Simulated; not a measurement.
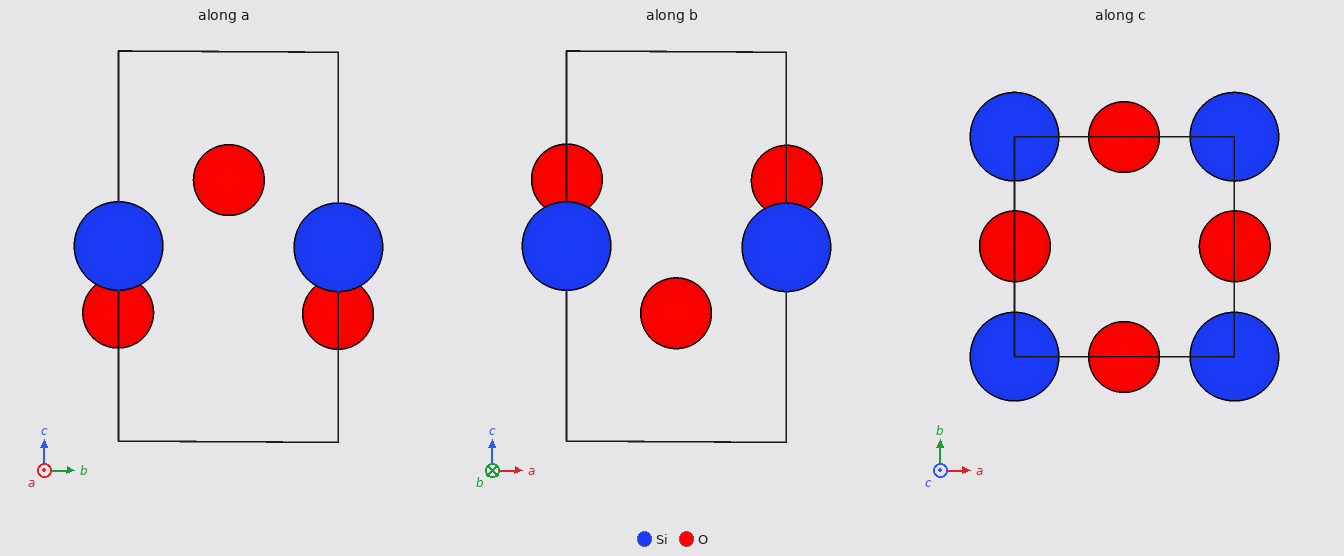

View along the a axis, along the b axis and along the c axis, drawn as a spheres-only model. The lines enclose the unit cell; boundary atoms appear with their images.

Lattice parameters: a = 2.835 Å, b = 2.835 Å, c = 5.029 Å, α = 90.33°, β = 90.33°, γ = 90.00°. Put a along x and b in the xy plane.

**Turn the picture into a POSCAR file, with free fractional coordinates to two decimals.**

```
Si O
1.0
     2.835    0.000    0.000
     0.000    2.835    0.000
    -0.029   -0.029    5.029
Si O
1 2
Direct
  0.00 0.00 0.50
  0.00 0.50 0.67
  0.50 0.00 0.33
```

Provenance: a structure type filled with these elements by a generator (whether the compound takes this form wasn't checked). Earlier steps of the study may have refined or changed the cell and positions. A calculation with the program used it as input.

Time and hardware: the run behind this (3 atoms in its input, 2 SCF iterations) took 10 s of wall time on one thread of Intel Xeon Platinum 8488C (Sapphire Rapids), with a peak memory of 0.38 GiB. The host was shared, and the program was a development build.
